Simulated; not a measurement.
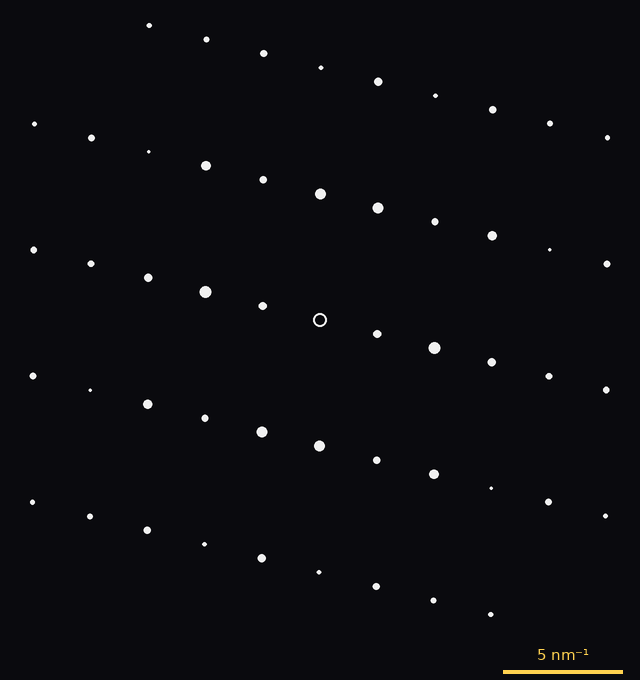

The pattern is a kinematic simulation for 100 kV electrons (no multiple scattering; isotropic B = 0.3 Å²).

It belongs to Ru, space group Cmcm (No. 63), a = 2.745 Å, b = 8.043 Å, c = 2.720 Å. Structure: the end point of a relaxation with DFT, RPBE, plane waves (420 eV) with PAW, scalar-relativistic; the starting structure was generated, so it need not be a known form of this composition.

```cif
data_structure
_symmetry_space_group_name_H-M 'Cmcm'
_symmetry_Int_Tables_number 63
_cell_length_a 2.7449
_cell_length_b 8.0430
_cell_length_c 2.7198
_cell_angle_alpha 90.000
_cell_angle_beta 90.000
_cell_angle_gamma 90.000
_cell_volume 60.05
loop_
_atom_site_label
_atom_site_type_symbol
_atom_site_symmetry_multiplicity
_atom_site_Wyckoff_symbol
_atom_site_fract_x
_atom_site_fract_y
_atom_site_fract_z
_atom_site_occupancy
Ru1 Ru 4 c 0.00000 0.35554 0.75000 1
```

**Measure the pattern against the scale bar and name the zone.**

The spots form a centred rectangular net whose two shortest vectors correspond to d = 4.02 Å and 1.88 Å, 76.5° apart. They index as 0 2 0 and 1 1 -1, so the zone axis is ±[101] (or an equivalent direction of <101>).

**Which reflections of this zone are missing, and why?**

The lattice centring (C) removes all reflections that break h + k = 2n.

Time and hardware: the RPBE relaxation behind this (2 atoms in its input) took 3 min of wall time on 2 threads (processor not recorded). The program was a development build.
